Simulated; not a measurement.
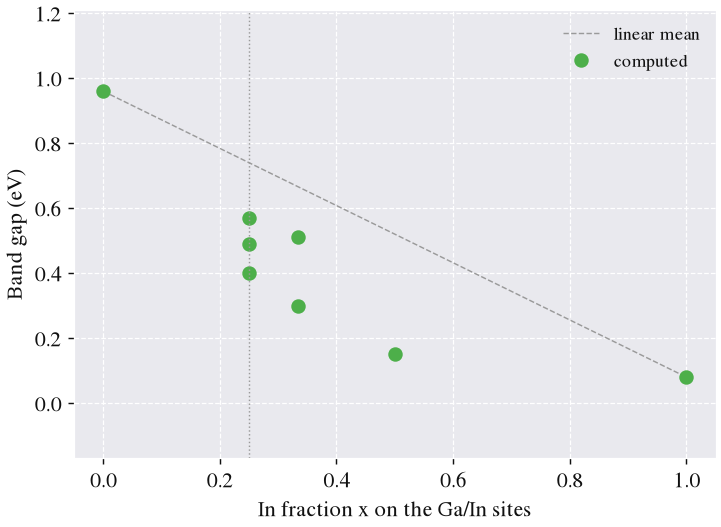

Band gap against composition for ordered alloys between GaAs (x = 0) and InAs (x = 1) on the zincblende lattice, each cell relaxed with r2SCAN. Gaps are the smallest over the k points computed, and direct or indirect in the zone of each ordered cell. Level of theory: r2SCAN, built-in PAW set, no spin polarisation, no spin-orbit coupling.

| cell | x | atoms | space group | volume (Å³/atom) | gap (eV) | kind |
| --- | --- | --- | --- | --- | --- | --- |
| GaAs | 0.00 | 2 | F-43m | 22.74 | 0.96 | direct |
| InGa₃As₄ | 0.25 | 8 | Pmm2 | 24.10 | 0.57 | direct |
| InGa₃As₄ | 0.25 | 8 | Cm | 24.12 | 0.49 | direct |
| InGa₃As₄ | 0.25 | 8 | Amm2 | 24.16 | 0.40 | direct |
| InGa₂As₃ | 0.33 | 6 | Imm2 | 24.54 | 0.51 | direct |
| InGa₂As₃ | 0.33 | 6 | P3m1 | 24.63 | 0.30 | direct |
| InGaAs₂ | 0.50 | 8 | R3m | 25.62 | 0.15 | direct |
| InAs | 1.00 | 2 | F-43m | 28.50 | 0.08 | direct |

### Estimate the gap of InGa₃As₄ (x = 0.25, 8 atoms, space group R3m).

The linear mean of the end compounds is 0.74 eV; the mean bowing of the other cells, 1.3 eV, turns it into 0.49 eV. The run gives 0.38 eV (direct), 0.36 eV under the mean: a bowing parameter b = (mean − gap)/[x(1 − x)] of 1.9 eV.

The end compounds differ by 7.8 % in lattice parameter (cube root of the volume). Small ordered cells aren't random alloys; their gaps depend on the ordering. The PAW data sets were made with another functional. LDA, GGA and most meta-GGA functionals understate gaps. Spin-orbit coupling is left out, which matters for In and As. InGa₃As₄, InGa₂As₃ and InGaAs₂: the cell was built by a generator and needn't be a form met in nature.

Run times: 9 timed runs behind this (r2SCAN single point; inputs of 2 to 8 atoms) needed 5.9 to 67 s of wall time each (median 35 s), on 2 to 4 threads of various AMD EPYC, Arm Neoverse and Intel Xeon processors (where recorded). Launch command of the longest: `dft run input.yaml --threads 2 --pin off --max-ram 29491MiB --backend cpu --events-out ev --progress --plain --runs-dir out`. Some hosts were shared, and the program was a development build.
